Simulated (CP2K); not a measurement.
## Single-point calculation of HfTe2

System: HfTe2 (P-3m1, 3 atoms in the cell).
Method: with the settings of its input (CP2K 2026.2).

The structure was built on a prototype by a generator. The run did not end well. The geometry comes from this level: r2scan-rvv10.

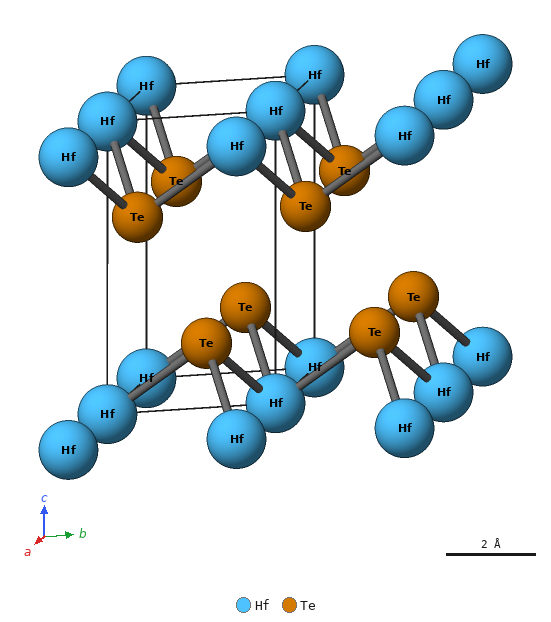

The input geometry (ball-and-stick view of the cell of the calculation, repeated 2 × 2 × 1, seen slightly off an axis). An atom can appear more than once, as a periodic image. Near neighbours in the periodic cell (some may lie outside the picture): Hf has 6 Te at 2.88 Å; Te has 3 Hf at 2.88 Å.

The input:
```
&GLOBAL
 PROJECT run
 RUN_TYPE ENERGY_FORCE
 PRINT_LEVEL LOW
&END GLOBAL
&FORCE_EVAL
 METHOD QS
 STRESS_TENSOR ANALYTICAL
 &DFT
  BASIS_SET_FILE_NAME BASIS_MOLOPT
  POTENTIAL_FILE_NAME GTH_POTENTIALS
  &QS
   EXTRAPOLATION USE_GUESS
  &END QS
  &MGRID
   CUTOFF 350
   REL_CUTOFF 50
  &END MGRID
  &XC
   &XC_FUNCTIONAL PBE
   &END XC_FUNCTIONAL
  &END XC
  &KPOINTS
   SCHEME MONKHORST-PACK 1 1 1
   SYMMETRY F
   FULL_GRID F
  &END KPOINTS
  &SCF
   ADDED_MOS 9
   EPS_SCF 1e-6
   MAX_SCF 80
   &DIAGONALIZATION
   &END DIAGONALIZATION
   &MIXING
    METHOD BROYDEN_MIXING
    ALPHA 0.3
   &END MIXING
   &SMEAR
    METHOD FERMI_DIRAC
    ELECTRONIC_TEMPERATURE [K] 232
   &END SMEAR
   &PRINT
    &ITERATION_INFO
    &END ITERATION_INFO
   &END PRINT
  &END SCF
  &PRINT
   &BAND_STRUCTURE
    FILE_NAME bands.bs
    ADDED_MOS 6
    &KPOINT_SET
     UNITS B_VECTOR
     SPECIAL_POINT 0.00000000 0.00000000 0.00000000
     NPOINTS 0
    &END KPOINT_SET
    &KPOINT_SET
     UNITS B_VECTOR
     SPECIAL_POINT 0.50000000 0.00000000 0.00000000
     NPOINTS 0
    &END KPOINT_SET
    &KPOINT_SET
     UNITS B_VECTOR
     SPECIAL_POINT 0.33333333 0.33333333 0.00000000
     NPOINTS 0
    &END KPOINT_SET
    &KPOINT_SET
     UNITS B_VECTOR
     SPECIAL_POINT 0.00000000 0.00000000 0.50000000
     NPOINTS 0
    &END KPOINT_SET
    &KPOINT_SET
     UNITS B_VECTOR
     SPECIAL_POINT 0.50000000 0.00000000 0.50000000
     NPOINTS 0
    &END KPOINT_SET
    &KPOINT_SET
     UNITS B_VECTOR
     SPECIAL_POINT 0.33333333 0.33333333 0.50000000
     NPOINTS 0
    &END KPOINT_SET
   &END BAND_STRUCTURE
  &END PRINT
 &END DFT
 &SUBSYS
  &CELL
   A 3.97430655 0.00000000 0.00000000
   B -1.98715327 3.44185043 0.00000000
   C 0.00000000 -0.00000000 6.76007815
  &END CELL
  &COORD
   SCALED
   Hf 0.00000000 0.00000000 0.00000000
   Te 0.33333333 0.66666667 0.25809551
   Te 0.66666667 0.33333333 0.74190449
  &END COORD
  &KIND Hf
   BASIS_SET SZV-MOLOPT-SR-GTH
   POTENTIAL GTH-PBE
  &END KIND
  &KIND Te
   BASIS_SET SZV-MOLOPT-SR-GTH
   POTENTIAL GTH-PBE
  &END KIND
 &END SUBSYS
 &PRINT
  &STRESS_TENSOR
  &END STRESS_TENSOR
  &FORCES
  &END FORCES
 &END PRINT
&END FORCE_EVAL
```

Command:
```bash
cp2k.psmp -i run.inp
```

Output:
```
7kdvwa

 CP2K| version string:                                       CP2K version 2026.2
 CP2K|            -lib tblite libvori libbqb
 CP2K| Input file name                                                   run.inp

 GLOBAL| Force Environment number                                              1
 GLOBAL| Cholesky decomposition library                                ScaLAPACK
 GLOBAL| Direct generalized diagonalization requested                          F
 GLOBAL| Matrix multiplication library                                 ScaLAPACK

 GENERATE|  Preliminary Number of Bonds generated:                             0
 GENERATE|  Achieved consistency in connectivity generation.

 *******************************************************************************
 *******************************************************************************
 **                                                                           **
 **     #####                         ##              ##                      **
 **    ##   ##            ##          ##              ##                      **
 **   ##     ##                       ##            ######                    **
 **   ##     ##  ##   ##  ##   #####  ##  ##   ####   ##    #####    #####    **
 **   ##     ##  ##   ##  ##  ##      ## ##   ##      ##   ##   ##  ##   ##   **
 **   ##  ## ##  ##   ##  ##  ##      ####     ###    ##   ######   ######    **
 **    ##  ###   ##   ##  ##  ##      ## ##      ##   ##   ##       ##        **
 **     #######   #####   ##   #####  ##  ##  ####    ##    #####   ##        **
 **           ##                                                    ##        **
 **                                                                           **
 **                                                ... make the atoms dance   **
 **                                                                           **
 **                      J. Chem. Phys. 152, 194103 (2020)                    **
 **                                                                           **
 *******************************************************************************

 *** available. The full set of unoccupied MOs will be used. Use           ***
 *** 'ADDED_MOS -1' to always use all available MOs and to get rid of this ***
 *** warning.                                                              ***

 TOTAL NUMBERS AND MAXIMUM NUMBERS

  Total number of            - Atomic kinds:                                   2
                             - Atoms:                                          3
                             - Shell sets:                                     3
                             - Shells:                                         8
                             - Primitive Cartesian functions:                 16
                             - Cartesian basis functions:                     19
                             - Spherical basis functions:                     18

  Maximum angular momentum of- Orbital basis functions:                        2
                             - Local part of the GTH pseudopotential:          2
                             - Non-local part of the GTH pseudopotential:      4

 SCF PARAMETERS         Density guess:                                    ATOMIC
                        --------------------------------------------------------
                        max_scf:                                              80
                        max_scf_history:                                       0
                        max_diis:                                              4
                        --------------------------------------------------------
                        eps_scf:                                        1.00E-06
                        eps_scf_history:                                0.00E+00
                        eps_diis:                                       1.00E-01
                        eps_eigval:                                     1.00E-05
                        --------------------------------------------------------
                        level_shift [a.u.]:                             0.000000
                        added MOs                                         6    0
                        --------------------------------------------------------
                        Mixing method:                            BROYDEN_MIXING
                                                charge density mixing in g-space
                        --------------------------------------------------------
                        Smear method:                                FERMI_DIRAC
                        Electronic temperature [K]:                        232.0
                        Electronic temperature [a.u.]:                  7.35E-04
                        Accuracy threshold:                             1.00E-10
                        --------------------------------------------------------
                        No outer SCF

 Extrapolation method: initial_guess

 Number of electrons:                                                         24
 Number of occupied orbitals:                                                 12
 Number of molecular orbitals:                                                18

 Number of orbital functions:                                                 18
 Number of independent orbital functions:                                     18

 SCF WAVEFUNCTION OPTIMIZATION

  ------------------------------------------------------------------------------
     1 NoMix/Diag. 0.30E+00    0.1     2.07605312       -65.6590449570 -6.57E+01
     2 Broy./Diag. 0.30E+00    0.2     0.18072553       -65.1050041350  5.54E-01
     3 Broy./Diag. 0.30E+00    0.2     1.85555131       -64.9520790345  1.53E-01
     4 Broy./Diag. 0.30E+00    0.2     1.89262326       -61.8329194685  3.12E+00
     5 Broy./Diag. 0.30E+00    0.2     0.04099151       -65.3257081450 -3.49E+00
     6 Broy./Diag. 0.30E+00    0.2     0.02533713       -65.4377052365 -1.12E-01
     7 Broy./Diag. 0.30E+00    0.2     0.00540851       -65.3979076271  3.98E-02
     8 Broy./Diag. 0.30E+00    0.2     0.02432942       -65.3775787188  2.03E-02
     9 Broy./Diag. 0.30E+00    0.2     1.84910634       -65.2756773083  1.02E-01
    10 Broy./Diag. 0.30E+00    0.2     1.89527573       -62.2209797125  3.05E+00
    11 Broy./Diag. 0.30E+00    0.2     0.06033828       -65.5401342705 -3.32E+00
    12 Broy./Diag. 0.30E+00    0.2     0.01711341       -65.4406224493  9.95E-02
    13 Broy./Diag. 0.30E+00    0.2     0.01979821       -65.3973235014  4.33E-02
    14 Broy./Diag. 0.30E+00    0.2     0.10800198       -65.3387105129  5.86E-02
    15 Broy./Diag. 0.30E+00    0.2     1.75248435       -65.1574828865  1.81E-01
    16 Broy./Diag. 0.30E+00    0.2     1.92707268       -62.3221880228  2.84E+00
    17 Broy./Diag. 0.30E+00    0.2     0.11991423       -65.7225414499 -3.40E+00
    18 Broy./Diag. 0.30E+00    0.2     0.05332076       -65.5371024896  1.85E-01
    19 Broy./Diag. 0.30E+00    0.2     0.02621324       -65.4314954209  1.06E-01
    20 Broy./Diag. 0.30E+00    0.2     0.92259146       -65.3408402911  9.07E-02
    21 Broy./Diag. 0.30E+00    0.2     1.46226730       -64.5449302581  7.96E-01
    22 Broy./Diag. 0.30E+00    0.2     1.94339761       -62.4235816339  2.12E+00
    23 Broy./Diag. 0.30E+00    0.2     0.09611119       -65.8989924217 -3.48E+00
    24 Broy./Diag. 0.30E+00    0.2     0.05647183       -65.7652091044  1.34E-01
    25 Broy./Diag. 0.30E+00    0.2     0.10579122       -65.6002772671  1.65E-01
    26 Broy./Diag. 0.30E+00    0.2     1.32098514       -65.3716934310  2.29E-01
    27 Broy./Diag. 0.30E+00    0.2     1.45337175       -64.2159781057  1.16E+00
    28 Broy./Diag. 0.30E+00    0.2     1.95638919       -62.5068311344  1.71E+00
    29 Broy./Diag. 0.30E+00    0.2     0.10500300       -66.0223350740 -3.52E+00
    30 Broy./Diag. 0.30E+00    0.2     0.05668317       -65.8993879650  1.23E-01
    31 Broy./Diag. 0.30E+00    0.2     0.14445032       -65.7030987192  1.96E-01
    32 Broy./Diag. 0.30E+00    0.2     1.26035513       -65.4121461244  2.91E-01
    33 Broy./Diag. 0.30E+00    0.2     1.46004766       -64.2391513664  1.17E+00
    34 Broy./Diag. 0.30E+00    0.2     1.96256438       -62.5637668336  1.68E+00
    35 Broy./Diag. 0.30E+00    0.2     0.10557858       -66.0948155663 -3.53E+00
    36 Broy./Diag. 0.30E+00    0.2     0.06150741       -65.9744612267  1.20E-01
    37 Broy./Diag. 0.30E+00    0.2     0.17162257       -65.7439407982  2.31E-01
    38 Broy./Diag. 0.30E+00    0.2     1.37579527       -65.4074075010  3.37E-01
    39 Broy./Diag. 0.30E+00    0.2     1.14846164       -63.7853947432  1.62E+00
    40 Broy./Diag. 0.30E+00    0.2     1.91955804       -62.6813597004  1.10E+00
    41 Broy./Diag. 0.30E+00    0.2     0.09123125       -66.1405066971 -3.46E+00
    42 Broy./Diag. 0.30E+00    0.2     0.05659238       -66.0342094285  1.06E-01
    43 Broy./Diag. 0.30E+00    0.2     0.20246678       -65.7722022720  2.62E-01
    44 Broy./Diag. 0.30E+00    0.2     1.37337146       -65.4027804961  3.69E-01
    45 Broy./Diag. 0.30E+00    0.2     0.33961406       -63.6013751219  1.80E+00
    46 Broy./Diag. 0.30E+00    0.2     1.24596719       -64.1898058790 -5.88E-01
    47 Broy./Diag. 0.30E+00    0.2     0.05805144       -65.3171779669 -1.13E+00
    48 Broy./Diag. 0.30E+00    0.2     0.00779098       -65.4260875962 -1.09E-01
    49 Broy./Diag. 0.30E+00    0.2     0.02284504       -65.3787409371  4.73E-02
    50 Broy./Diag. 0.30E+00    0.2     1.84891509       -65.2427589344  1.36E-01
    51 Broy./Diag. 0.30E+00    0.2     1.90684367       -62.3509116959  2.89E+00
    52 Broy./Diag. 0.30E+00    0.2     0.04048600       -65.6987432743 -3.35E+00
    53 Broy./Diag. 0.30E+00    0.2     0.07018024       -65.5596907260  1.39E-01
    54 Broy./Diag. 0.30E+00    0.2     0.02460067       -65.4250096065  1.35E-01
    55 Broy./Diag. 0.30E+00    0.2     0.46732435       -65.3317776642  9.32E-02
    56 Broy./Diag. 0.30E+00    0.2     1.51901395       -64.8237556558  5.08E-01
    57 Broy./Diag. 0.30E+00    0.2     1.95119011       -62.5056033162  2.32E+00
    58 Broy./Diag. 0.30E+00    0.2     0.08123499       -66.0121577628 -3.51E+00
    59 Broy./Diag. 0.30E+00    0.2     0.06328350       -65.8749968891  1.37E-01
    60 Broy./Diag. 0.30E+00    0.2     0.11426266       -65.6756407393  1.99E-01
    61 Broy./Diag. 0.30E+00    0.2     1.79573677       -65.3620016182  3.14E-01
    62 Broy./Diag. 0.30E+00    0.2     1.95646300       -62.9719199302  2.39E+00
    63 Broy./Diag. 0.30E+00    0.2     0.25358851       -66.1360223111 -3.16E+00
    64 Broy./Diag. 0.30E+00    0.2     0.16723575       -65.8563795805  2.80E-01
    65 Broy./Diag. 0.30E+00    0.2     0.08071253       -65.5868147406  2.70E-01
    66 Broy./Diag. 0.30E+00    0.2     1.87167723       -65.3121942083  2.75E-01
    67 Broy./Diag. 0.30E+00    0.2     2.07381604       -62.9269945649  2.39E+00
    68 Broy./Diag. 0.30E+00    0.2     0.14140462       -66.3280641990 -3.40E+00
    69 Broy./Diag. 0.30E+00    0.2     0.23186096       -66.0383855370  2.90E-01
    70 Broy./Diag. 0.30E+00    0.2     0.07440100       -65.7952791526  2.43E-01
    71 Broy./Diag. 0.30E+00    0.2     1.90756731       -65.4241935086  3.71E-01
    72 Broy./Diag. 0.30E+00    0.2     2.12186570       -62.9890833500  2.44E+00
    73 Broy./Diag. 0.30E+00    0.2     0.26513615       -66.2057271235 -3.22E+00
    74 Broy./Diag. 0.30E+00    0.2     0.26327872       -65.8558656072  3.50E-01
    75 Broy./Diag. 0.30E+00    0.2     1.32476693       -65.4278212607  4.28E-01
    76 Broy./Diag. 0.30E+00    0.2     1.41950681       -64.1019341605  1.33E+00
    77 Broy./Diag. 0.30E+00    0.2     2.01137194       -62.8678135946  1.23E+00
    78 Broy./Diag. 0.30E+00    0.2     0.10457629       -66.3271819741 -3.46E+00
    79 Broy./Diag. 0.30E+00    0.2     0.01965282       -66.2839905267  4.32E-02
    80 Broy./Diag. 0.30E+00    0.2     0.40264213       -65.7796014584  5.04E-01

  Leaving inner SCF loop after reaching    80 steps.

  Electronic density on regular grids:        -23.9999999820        0.0000000180
  Core density on regular grids:               23.9999999952       -0.0000000048
  Total charge density on r-space grids:        0.0000000132
  Total charge density g-space grids:           0.0000000132

  Overlap energy of the core charge distribution:               0.00000000090982
  Self energy of the core charge distribution:               -107.86183466832260
  Core Hamiltonian energy:                                     23.92885333875269
  Hartree energy:                                              28.21078724283851
  Exchange-correlation energy:                                -10.05740737256629
  Electronic entropic energy:                                  -0.00000149705032
  Fermi energy:                                                 0.26753729182589

  Total energy:                                               -65.77960145838787
  Total energy (extrapolated to T->0):                        -65.77960070986272

 *******************************************************************************
 *   ___                                                                       *
 *  /   \                                                                      *
 * [ABORT]                                                                     *
 *  \___/     SCF run NOT converged. To continue the calculation regardless,   *
 *    |             please set the keyword IGNORE_CONVERGENCE_FAILURE.         *
 *  O/|                                                                        *
 * /| |                                                                        *
 *******************************************************************************

 ===== Routine Calling Stack =====

            4 scf_env_do_scf
            3 qs_energies
            2 qs_forces
            1 CP2K

Program received signal SIGABRT: Process abort signal.

Backtrace for this error:
#0  0x4cf9e0dcf957 in ???
#1  0x4cfa01684cac in __pthread_kill_implementation
#2  0x4cfa0162bfb7 in raise
#3  0x4cfa01615d37 in abort
#4  0x4cf9e14a2d83 in ???
#5  0x4cf9e14a4297 in ???
#6  0x4cf9e23799ab in ???
#7  0x4cf9e2383c7b in ???
#8  0x4cf9e21f555b in ???
#9  0x4cf9e1084d13 in ???
#10  0x4cf9e0e7a0cf in ???
#11  0x4cf9e175745f in ???
#12  0x4cf9e1759d0b in ???
#13  0x4cf9e0e70db3 in ???
#14  0x4cf9e0e6ef13 in ???
#15  0x4cfa01616573 in __libc_start_call_main
#16  0x4cfa01616657 in __libc_start_main_impl
#17  0x4cf9e0e6f06f in ???
#18  0xffffffffffffffff in ???
```

Outcome:

| quantity | value |
| --- | --- |
| outcome | not converged |
| space group (tolerance 0.01 Å) | P-3m1 (164) |
| hardware | 2 threads of Arm Neoverse V2, 24 GiB of memory available, shared host |
| wall time | 16 s (CPU time 31 s) |
| peak memory | 0.23 GiB |

Some settings of this run were drawn to be unusual or wrong. The run did not converge. Its last values aren't those of a finished run.
